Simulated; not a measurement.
# What a change does: single-point calculation on NiSi3

System: NiSi3 (4 atoms in the cell).
Method of run A: DFT r2SCAN, scalar-relativistic, plane waves, PAW, spin-polarised.

The structure was built on a prototype by a generator; it need not be a known phase. Text and figures count atoms from 1; the logs count them from 0 in places.

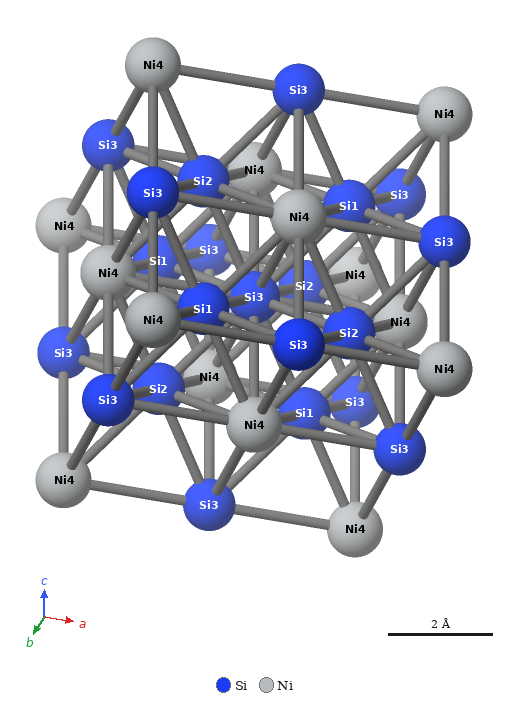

Fig. 1: The structure (ball-and-stick view of the cell 4 times as large as that of the calculation, set on its symmetry axes, seen at an oblique angle; atoms are numbered from 1 in the order of the input). An atom can appear more than once, as a periodic image.

### Input file, run A
```yaml
crystal:
  lattice:
    - [0.0, 2.9546283616, 2.9546283616]
    - [2.9546283616, 0.0, 2.9546283616]
    - [2.9546283616, 2.9546283616, 0.0]
  atoms:
    - { symbol: Si, position: [0.25, 0.25, 0.25] }
    - { symbol: Si, position: [0.75, 0.75, 0.75] }
    - { symbol: Si, position: [0.5, 0.5, 0.5] }
    - { symbol: Ni, position: [0.0, 0.0, 0.0], spin: 2.5 }
basis:
  ecutwfc: 500
kpoints:
  mp_grid: { grid: [12, 12, 12] }
hamiltonian:
  xc: r2scan
scf:
  occupations: { method: gaussian, width: 0.1 }
  lower_state_search: "off"
output:
  forces: true
  stress: true
  eigenvalues: true
  populations: true
magnetization:
  spin_polarized: true
```

Launched with:
```bash
dft run input.yaml --threads 1 --pin off --max-ram 2560MiB --backend cpu --events-out ev --progress --plain --runs-dir out
```

Hardware: 1 thread of Arm Neoverse V2, 24 GiB of memory available, shared host.

### Output, shortened to warnings, some set-up lines, iterations and results (run A)
```
WARN: the starting moments were not kept: the SCF closed with an absolute magnetisation of 6.2e-5 μB, where they sum to 2.5 μB in size (1 site). That is at most 0.1 of that sum. Measured as dr2_m measures the in/out step, that magnetisation stands 4.6e-9 eV from none, at or under the dr2_threshold of 1.0e-7 eV: it is no larger than a step whose dr2_m would equal this threshold. The system may …
Basis set: ecut = 500 eV, 1363 PW (Γ), exchange–correlation on 128×128×128 points (64 copies of the dense FFT grid, shifted against one another)
Symmetry: 48 space group operations
k-points: 72 of 1728
Initial density: superposition of atomic densities (chi_scale 0.1, normalization cell)
[...]
SCF iter   1: F=-7754.716499 eV  HF=-7760.349796 eV  |F-HF|=5.63e0  |Δ(HF+E_count)|=         —  Δρ=1.81e-1 (↑5.53e-2 ↓1.81e-1)  dr2=7.94e0  dr2_τ=7.64e-2  dr2_m=6.41e0  …
SCF iter   2: F=-7758.953377 eV  HF=-7760.371881 eV  |F-HF|=1.42e0  |Δ(HF+E_count)|=   2.21e-2  Δρ=8.10e-2 (↑8.10e-2 ↓2.04e-2)  dr2=1.51e0  dr2_τ=1.12e-2  dr2_m=1.02e0  …
SCF iter   3: F=-7759.753742 eV  HF=-7760.446055 eV  |F-HF|=6.92e-1  |Δ(HF+E_count)|=   7.42e-2  Δρ=8.48e-2 (↑4.23e-2 ↓8.48e-2)  dr2=1.32e0  dr2_τ=1.18e-2  dr2_m=1.86e0  …
SCF iter   4: F=-7755.332217 eV  HF=-7760.787686 eV  |F-HF|=5.46e0  |Δ(HF+E_count)|=   3.42e-1  Δρ=7.16e-2 (↑7.16e-2 ↓5.39e-2)  dr2=6.39e0  dr2_τ=1.13e-2  dr2_m=4.24e-2  …
SCF iter   5: F=-7760.183476 eV  HF=-7760.485864 eV  |F-HF|=3.02e-1  |Δ(HF+E_count)|=   3.02e-1  Δρ=4.61e-2 (↑4.61e-2 ↓1.14e-2)  dr2=5.05e-1  dr2_τ=5.37e-3  dr2_m=3.81e-1  …
[... 22 lines ...]
SCF iter  28: F=-7760.668549 eV  HF=-7760.668549 eV  |F-HF|=6.74e-9  |Δ(HF+E_count)|=   2.08e-7  Δρ=3.44e-6 (↑3.44e-6 ↓1.55e-6)  dr2=8.75e-9  dr2_τ=1.77e-11  dr2_m=7.10e-10  …
SCF iter  29: F=-7760.668549 eV  HF=-7760.668549 eV  |F-HF|=6.83e-10  |Δ(HF+E_count)|=   1.34e-8  Δρ=2.12e-6 (↑8.65e-7 ↓2.12e-6)  dr2=3.91e-9  dr2_τ=6.60e-12  dr2_m=1.95e-10  …
SCF iter  30: F=-7760.668549 eV  HF=-7760.668549 eV  |F-HF|=3.64e-9  |Δ(HF+E_count)|=  8.44e-10  Δρ=9.41e-7 (↑2.56e-7 ↓9.41e-7)  dr2=2.55e-10  dr2_τ=8.30e-13  dr2_m=1.44e-10  …
SCF iter  31: F=-7760.668549 eV  HF=-7760.668549 eV  |F-HF|=5.46e-12  |Δ(HF+E_count)|=   4.94e-9  Δρ=3.97e-7 (↑1.13e-7 ↓3.97e-7)  dr2=6.98e-11  dr2_τ=2.40e-13  dr2_m=1.86e-11 …
SCF 1 converged in 31 iterations: F = -7760.668549 eV  dr2 = 6.98e-11
this state was not tested for a lower state beside it, because the mixer in use, unlike msr1, does not test its closes by its own steps (another_mixer; see scf.mixing.algorithm and scf.lower_state_search)
SCF converged after 31 iterations
Magnetization: -0.0000 μB (15.0000 up, 15.0000 down)
Absolute magnetization: 0.0001 μB (∫|ρ↑−ρ↓|, with the PAW one-centre terms)
Spin contamination: 0.0000 ħ² per cell (⟨S²⟩ above its minimum at these occupations)
Per-site moments (μB) at R_I (Å): [(-2.679534395928665e-6, 1.055498078203633), (-2.6795343959326424e-6, 1.0554980782036325), (-5.006179905164068e-6, 1.0554980782036325), (-3.745564065144179e-5, 1.0554980782036327)]
Free energy (F): -7760.668549 eV
Harris-Foulkes:  -7760.668549 eV  (|F-HF|=5.46e-12)
Internal energy: -7760.654071 eV  (E = F + TS)
E sigma→0 (E₀):  -7760.661310 eV
Entropy (-TS):   -0.014477 eV (-3.619 meV/atom)
Fermi energy:    13.171091 eV
--- Per-component energies (eV) ---
  E_band       = -320.886285
  E_kinetic    = 410.261743
  E_local      = -4964.642724  (includes V_loc(G=0)·N_el)
  E_nonlocal   = 718.230728
  E_hartree    = 2173.605181
  E_xc         = -236.047589
  E_vxc        = -272.065875  (∫ρ·V_xc dr)
  E_paw        = -3205.860880  (= ΣΔE_a)
  E_vpaw       = -575.538447  (= ΣTr[D̂ρ^β])
  E_aug_tail   = 0.000267  (compensation charges beyond the density's cutoff)
  E_vtau       = 15.656900  (kinetic-family band-sum trace: ∫τ·v_τ [+ j·A + Jᵃ·Aᵃ] dr)
  E_ewald      = -2655.671429
  E_core_change = -0.529368  (= ΣΔE_core)
  E_smearing   = -0.014477  (= −TS)
  E_closure    = -0.000000  (closes the sum)
  Σ components = -7760.668549   (vs F -7760.668549, Δ=0.00e0)
--- Forces (eV/Å), atoms counted from 1 ---
  atom   1  Si     0.00000000     0.00000000     0.00000000
  atom   2  Si     0.00000000     0.00000000     0.00000000
  atom   3  Si     0.00000000    -0.00000000     0.00000000
  atom   4  Ni    -0.00000000     0.00000000     0.00000000
  max |Σ_I F_I| component: 6.01e-17 eV/Å
--- Stress (GPa, compression-positive) ---
       -1.115997      -0.000000       0.000000
       -0.000000      -1.115997      -0.000000
       -0.000000      -0.000000      -1.115997
  P = ⅓ Tr σ = -1.1160 GPa (-11.160 kbar)
--- Löwdin populations: 4 sites ---
  site symbol       q [e]    m [muB]
     0     Si      4.0165    -0.0000
     1     Si      4.0165    -0.0000
     2     Si      3.9987    -0.0000
     3     Ni     17.4540    -0.0000
  spilling = 0.017141 (of n_electrons = 30.000000)
```

For run B the input was changed thus:
```diff
-    - { symbol: Ni, position: [0.0, 0.0, 0.0], spin: 2.5 }
+    - { symbol: Ni, position: [0.0, 0.0, 0.0] }
-  populations: true
-magnetization:
-  spin_polarized: true
```

What does this change do to the results?

The energy is the same within 0.01 meV per atom. The SCF takes 10 iterations against 31. On the same kind of shared host run B took about 0.18 times as long. The two runs start from different initial densities, which also moves the count.

### Output, shortened to warnings, some set-up lines, iterations and results (run B)
```
Basis set: ecut = 500 eV, 1363 PW (Γ), exchange–correlation on 128×128×128 points (64 copies of the dense FFT grid, shifted against one another)
Symmetry: 48 space group operations
k-points: 72 of 1728
Initial density: superposition of atomic densities (neutral atoms: chi_scale 0, normalization atom), corrected by the library's trained network
[...]
SCF iter   1: F=-7759.869416 eV  HF=-7760.674291 eV  |F-HF|=8.05e-1  |Δ(HF+E_count)|=         —  Δρ=4.73e-2  dr2=1.01e0  dr2_τ=6.74e-2  ethr=1.77e-3  ⟨swp⟩=5.2  Hψ=7085  …
SCF iter   2: F=-7757.712269 eV  HF=-7760.937730 eV  |F-HF|=3.23e0  |Δ(HF+E_count)|=   2.63e-1  Δρ=9.44e-2  dr2=3.20e0  dr2_τ=1.37e-2  ethr=1.77e-3  ⟨swp⟩=2.9  Hψ=3576  …
SCF iter   3: F=-7760.596487 eV  HF=-7760.680303 eV  |F-HF|=8.38e-2  |Δ(HF+E_count)|=   2.57e-1  Δρ=1.42e-2  dr2=1.07e-1  dr2_τ=2.89e-4  ethr=1.77e-3  ⟨swp⟩=2.3  Hψ=2871  …
SCF iter   4: F=-7760.635058 eV  HF=-7760.671137 eV  |F-HF|=3.61e-2  |Δ(HF+E_count)|=   9.17e-3  Δρ=1.13e-2  dr2=4.44e-2  dr2_τ=1.00e-4  ethr=3.56e-4  ⟨swp⟩=2.0  Hψ=2346  …
SCF iter   5: F=-7760.660511 eV  HF=-7760.669348 eV  |F-HF|=8.84e-3  |Δ(HF+E_count)|=   1.79e-3  Δρ=5.58e-3  dr2=1.10e-2  dr2_τ=6.98e-5  ethr=1.48e-4  ⟨swp⟩=1.5  Hψ=1984  …
SCF iter   6: F=-7760.668516 eV  HF=-7760.668546 eV  |F-HF|=3.02e-5  |Δ(HF+E_count)|=   8.02e-4  Δρ=4.62e-4  dr2=8.43e-5  dr2_τ=6.98e-7  ethr=3.67e-5  ⟨swp⟩=1.7  Hψ=1822  …
SCF iter   7: F=-7760.668516 eV  HF=-7760.668550 eV  |F-HF|=3.44e-5  |Δ(HF+E_count)|=   3.89e-6  Δρ=3.83e-4  dr2=4.87e-5  dr2_τ=2.73e-7  ethr=2.81e-7  ⟨swp⟩=2.5  Hψ=2340  …
SCF iter   8: F=-7760.668548 eV  HF=-7760.668548 eV  |F-HF|=1.15e-7  |Δ(HF+E_count)|=   1.60e-6  Δρ=2.60e-5  dr2=3.40e-7  dr2_τ=1.62e-8  ethr=1.62e-7  ⟨swp⟩=1.3  Hψ=1415  …
SCF iter   9: F=-7760.668548 eV  HF=-7760.668549 eV  |F-HF|=5.09e-8  |Δ(HF+E_count)|=   7.83e-8  Δρ=1.87e-5  dr2=1.05e-7  dr2_τ=7.64e-10  ethr=3.33e-10  ⟨swp⟩=5.7  Hψ=6009  …
SCF iter  10: F=-7760.668549 eV  HF=-7760.668549 eV  |F-HF|=4.73e-9  |Δ(HF+E_count)|=   1.91e-9  Δρ=3.19e-6  dr2=5.05e-9  dr2_τ=1.88e-11  ethr=3.33e-10  ⟨swp⟩=4.0  Hψ=4702  …
SCF 1 converged in 10 iterations: F = -7760.668549 eV  dr2 = 5.05e-9
SCF converged after 10 iterations
Free energy (F): -7760.668549 eV
Harris-Foulkes:  -7760.668549 eV  (|F-HF|=4.73e-9)
Internal energy: -7760.654071 eV  (E = F + TS)
E sigma→0 (E₀):  -7760.661310 eV
Entropy (-TS):   -0.014477 eV (-3.619 meV/atom)
Fermi energy:    13.171100 eV
--- Per-component energies (eV) ---
  E_band       = -320.885834
  E_kinetic    = 410.261764
  E_local      = -4964.636478  (includes V_loc(G=0)·N_el)
  E_nonlocal   = 718.229330
  E_hartree    = 2173.599759
  E_xc         = -236.047754
  E_vxc        = -272.066106  (∫ρ·V_xc dr)
  E_paw        = -3205.860162  (= ΣΔE_a)
  E_vpaw       = -575.537471  (= ΣTr[D̂ρ^β])
  E_aug_tail   = 0.000267  (compensation charges beyond the density's cutoff)
  E_vtau       = 15.656912  (kinetic-family band-sum trace: ∫τ·v_τ [+ j·A + Jᵃ·Aᵃ] dr)
  E_ewald      = -2655.671429
  E_core_change = -0.529368  (= ΣΔE_core)
  E_smearing   = -0.014477  (= −TS)
  E_closure    = 0.000000  (closes the sum)
  Σ components = -7760.668549   (vs F -7760.668549, Δ=0.00e0)
--- Forces (eV/Å), atoms counted from 1 ---
  atom   1  Si    -0.00000000     0.00000000    -0.00000000
  atom   2  Si    -0.00000000     0.00000000    -0.00000000
  atom   3  Si    -0.00000000     0.00000000     0.00000000
  atom   4  Ni    -0.00000000     0.00000000     0.00000000
  max |Σ_I F_I| component: 2.83e-17 eV/Å
--- Stress (GPa, compression-positive) ---
       -1.116159       0.000000      -0.000000
        0.000000      -1.116159       0.000000
       -0.000000       0.000000      -1.116159
  P = ⅓ Tr σ = -1.1162 GPa (-11.162 kbar)
```

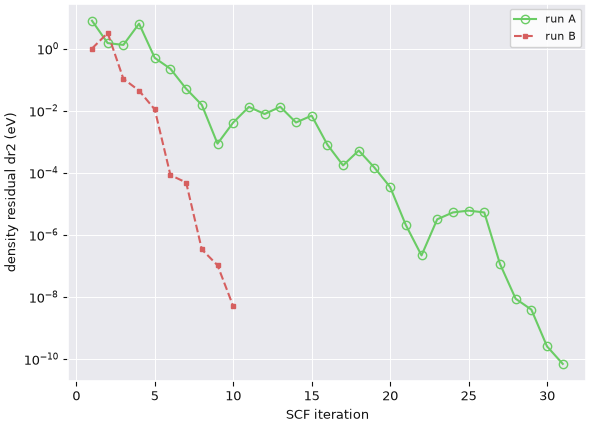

Fig. 2: Convergence of the two runs: density residual dr2 against the SCF iteration. Run A takes 31 iterations in all, and run B takes 10.

### The two runs side by side

| quantity | run A | run B |
| --- | --- | --- |
| outcome | converged | converged |
| free energy per atom (eV) | −1940.1671 | −1940.1671 |
| energy per atom, smearing taken to zero (eV) | −1940.1653 | −1940.1653 |
| gap on the mesh (eV) | 0.00 | 0.00 |
| net moment of the cell (μB) | 0.00 | – |
| absolute moment of the cell (μB) | 0.00 | – |
| pressure (GPa) | −1.12 | −1.12 |
| largest force (eV/Å) | 0.000 | 0.000 |
| SCF iterations | 31 | 10 |
| irreducible k-points | 72 | 72 |
| plane waves at Γ | 1363 | 1363 |
| wall time (shared host) | 64 s | 11 s |

For run A: The electronic state found may not be the lowest one. Warnings: starting moments were lost or changed; no lower state was ruled out. For run B: The run has no spin polarisation, so a magnetic state may lie lower.
